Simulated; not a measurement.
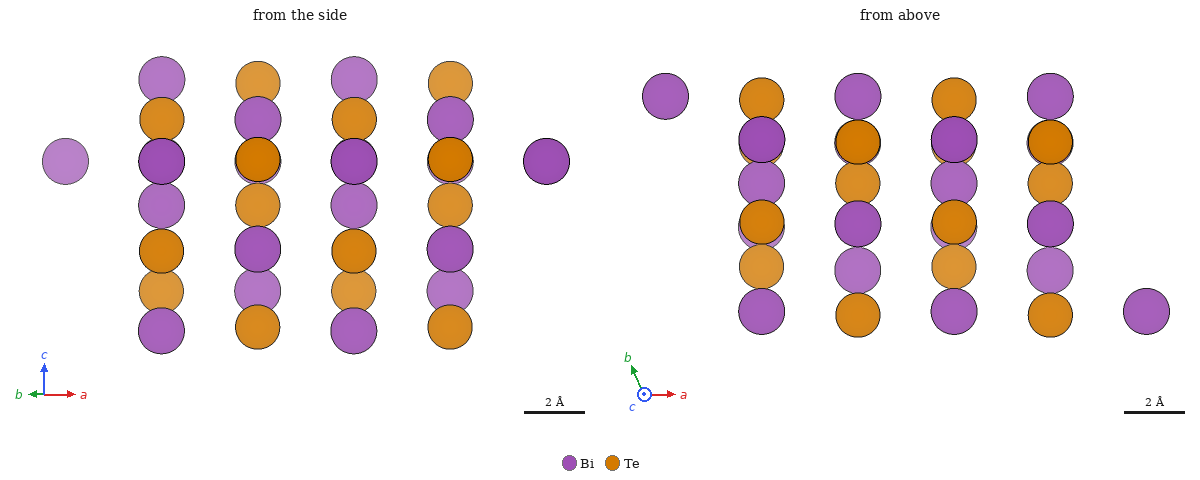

A spheres-only picture of a periodic slab, seen from the side and from above. The surface normal points up in side views; the vacuum is left out. 2×1 cells are drawn in the plane, with atoms at the edges repeated.

The cell holds 7 Bi, 7 Te. The slab was cut from bulk BiTe (Fm-3m).

### Which species face the vacuum on either side?

The top face ends in Bi and Te, the bottom face in Bi and Te. The two faces are alike.

### What is the thickness of the slab?

About 8 Å from the lowest to the highest atom.

### State the number of planes and their content from above.

Seven planes: BiTe / BiTe / BiTe / BiTe / BiTe / BiTe / BiTe.

### Name the surface by its Miller indices.

(2 1 0).

Electronic-structure method: DFT PBE, scalar-relativistic, plane waves, PAW. Parameters: plane-wave cutoff 420 eV, k-grid 6×5×1, Gaussian smearing of 0.1 eV, no spin polarisation.

### Predict the work functions of both surfaces.

4.03 eV on both faces.

The cell started as a structure type filled with these elements by a generator (whether the compound takes this form wasn't checked); a slab was cut from it. The atoms were relaxed in a fixed cell with DFT PBE, scalar-relativistic, plane waves, PAW.

Cost: a run of the PBE relaxation behind this (14 atoms in its input) needed 3.4 min of wall time on 8 threads of Arm Neoverse V2, with a peak memory of 5.7 GiB. Command: `dft run input.yaml --threads 8 --pin off --max-ram 15360MiB --backend cpu --events-out ev --progress --plain --runs-dir out`. The host was shared, and the program was a development build.
